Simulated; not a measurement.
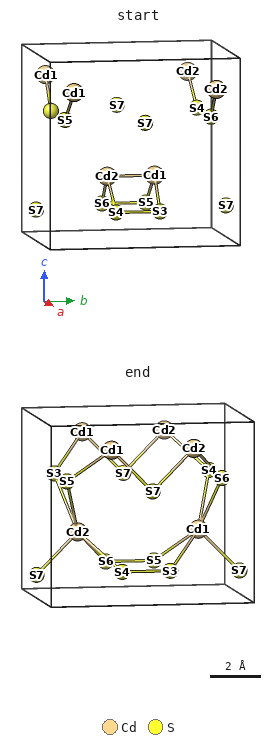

The structure of crystalline Cd₂S₅ (built on the random type) (coarse preliminary run) before (top) and after (bottom) a relaxation, at one scale.

The picture is a ball-and-stick view of the conventional cell (2 times the calculation's cell), seen slightly off an axis. Lengths and directions refer to the drawn axes.

Case: random cell with space group Imm2 (No. 44).

All numbers below come from an electronic-structure code, DFT PBE, scalar-relativistic, plane waves, PAW. Set-up: plane-wave cutoff 420 eV; k-point mesh 4 × 4 × 4; occupations gaussian; smearing width 0.1 eV; no spin polarisation; cell and atoms relaxed; force threshold 0.04 eV/Å; at most 70 steps.

Summarise the run.

The largest moves relative to the cell, 1.46 Å, are those of Cd1 and Cd2. Cd2 goes roughly along −b. By element the largest moves are Cd 1.46 Å, S 0.29 Å. The volume changes by +6.3 %, with a 6.334 → 6.517 Å (+2.9 %), b 7.864 → 8.414 Å (+7.0 %), c 7.688 → 7.423 Å (−3.4 %). Near-neighbour distances that change, for instance: Cd1–Cd2 1.966 → 5.004 Å, Cd1–S4 3.622 → 2.758 Å, Cd1–S7 3.224 → 2.427 Å, Cd1–S3 2.052 → 2.782 Å. New near contacts form: Cd1–S4 (3.62 → 2.76 Å), Cd1–S6 (3.62 → 2.76 Å), Cd1–S7 (3.22 → 2.43 Å), Cd2–S3 (3.62 → 2.76 Å). Near contacts open: Cd1–Cd2 (1.97 → 5.00 Å). Among the angles between lasting bonds that change: Cd1–S3–S4 92.0° → 122.7°, S3–Cd1–S5 101.0° → 82.2°. The space group stays Imm2 (No. 44). Over 12 accepted moves (13 points after the start) the energy falls by 2255 meV per atom. Largest force component: 23 eV/Å at the start, 0.013 eV/Å at the end. The pressure goes from 36.23 to 0.04 GPa. The SCF was repeated once at an unchanged geometry on a basis and grid sized afresh for the cell, which shifted the energy by 0.2 meV per atom at most. The run took roughly 6 core-minutes on a shared host.
